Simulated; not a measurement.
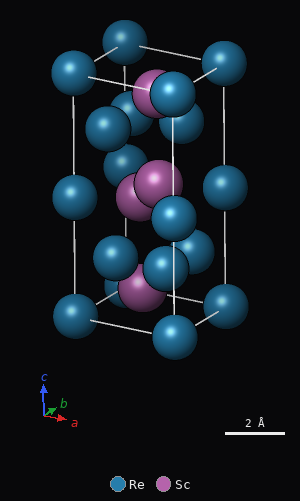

Starting frame of a dynamics run of a 12-atom cell of ScRe2. Style: spheres-only. Shown: the simulation cell, slightly off an axis.

Level of theory: DFT, PAW plane waves, PBE.

The input:
```yaml
crystal:
  lattice:
    - [5.128526, -0.069453, 0.067716]
    - [-2.624411, 4.717257, -0.06015]
    - [0.11038, -0.049487, 8.510702]
  atoms:
    - { symbol: Re, position: [0.002807, 0.007891, 0.002335] }
    - { symbol: Re, position: [0.00803, 0.999602, 0.492452] }
    - { symbol: Sc, position: [0.336294, 0.674431, 0.063288] }
    - { symbol: Sc, position: [0.677702, 0.342045, 0.561938] }
    - { symbol: Sc, position: [0.325087, 0.657256, 0.43804] }
    - { symbol: Sc, position: [0.668121, 0.337556, 0.933477] }
    - { symbol: Re, position: [0.838323, 0.670127, 0.256103] }
    - { symbol: Re, position: [0.161921, 0.817949, 0.74725] }
    - { symbol: Re, position: [0.326348, 0.170717, 0.25022] }
    - { symbol: Re, position: [0.173409, 0.331864, 0.747004] }
    - { symbol: Re, position: [0.833566, 0.167793, 0.250025] }
    - { symbol: Re, position: [0.659821, 0.831375, 0.756363] }
kpoints:
  mp_grid: { grid: [3, 3, 2] }
magnetization:
  spin_polarized: false
scf:
  occupations: { method: fermi_dirac, width: 0.1 }
  lower_state_search: light
hamiltonian:
  pseudopotentials: { kind: paw }
  xc: pbe
basis:
  ecutwfc: 420
md:
  timestep: 0.5
  n_steps: 60
  ensemble: nve
  temperature: 1200.0
  initial_velocities: maxwell_boltzmann
  seed: 862500
```

Launched with:
```bash
dft run input.yaml --threads 2 --pin off --max-ram 2560MiB --backend cpu --events-out ev --progress --plain --runs-dir out
```

What does the trajectory do?

Answer. The mean temperature in the second half is 839 K (standard deviation 103 K). The potential energy still changes at the end, so equilibrium isn't shown. The potential energy in the second half lies on average 42.8 meV per atom above the first frame. In the second half of the run the atoms are, in the root-mean-square, this far from where they began (common drift taken out): Sc 0.18 Å, Re 0.08 Å. The run lasts only 30 fs, too short to tell vibration from diffusion.

Along the run (each row but the first and the last is the mean over the interval that it begins):

```json
{"time (fs)": "0.0", "potential energy (meV/atom)": "0.0", "T (K)": "1200"}
{"time (fs)": "3.5", "potential energy (meV/atom)": "3.6", "T (K)": "1170"}
{"time (fs)": "7.0", "potential energy (meV/atom)": "8.6", "T (K)": "1127"}
{"time (fs)": "10.5", "potential energy (meV/atom)": "15.4", "T (K)": "1070"}
{"time (fs)": "14.0", "potential energy (meV/atom)": "23.7", "T (K)": "1000"}
{"time (fs)": "17.5", "potential energy (meV/atom)": "33.1", "T (K)": "921"}
{"time (fs)": "21.0", "potential energy (meV/atom)": "42.9", "T (K)": "838"}
{"time (fs)": "24.5", "potential energy (meV/atom)": "52.6", "T (K)": "756"}
{"time (fs)": "28.0", "potential energy (meV/atom)": "57.9", "T (K)": "711"}
```

The paths of the atoms, magnified 2 times:

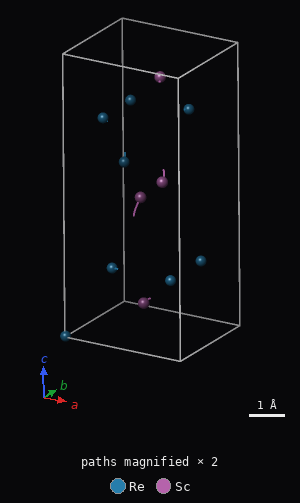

Limits of the set-up: the k-point mesh may be coarse for a cell with partly filled bands.

The run took 4.1 min on 2 threads of Arm Neoverse V2, on a shared host, peak memory 0.7 GiB.
